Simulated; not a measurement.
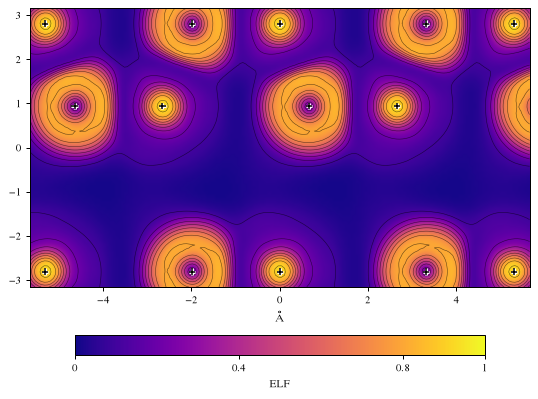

The electron localisation function on a plane through atoms (crosses mark nuclei in the plane).

Computed with Kohn-Sham DFT of a periodic cell, PBEsol, built-in PAW.

Candidates:
A. CrBr2, a = 6.62 Å, b = 6.62 Å, c = 6.62 Å, α = 90.00°, β = 90.00°, γ = 90.00°. Space group Fm-3m; a generated structure, not necessarily the stable one; built by placing these elements on a known structure type; computed pressure about −6 GPa in this cell; spin-polarised.
B. CuO, a = 3.24 Å, b = 3.24 Å, c = 5.31 Å, α = 90.00°, β = 90.00°, γ = 120.00°. Space group P6₃mc; a generated structure, not necessarily the stable one; built by placing these elements on a known structure type; computed pressure about −11 GPa in this cell.

### Which candidate gave the map?

Candidate B: CuO on the (110) plane of the conventional cell, which holds Cu and O. Cu–O (1.99 Å): the ELF peaks at about 0.85 in the valence shell of O, 0.6 Å from its nucleus, and is about 0.20 at the midpoint; no shared electron pair shows on this line.

Timing: of two timed runs behind this (PBEsol single point; inputs of 3 to 4 atoms), the shorter needed 2.6 s of wall time and the longer 64 s, on 2 threads of Arm Neoverse V1 or Arm Neoverse V2. The hosts were shared, and the program was a development build.
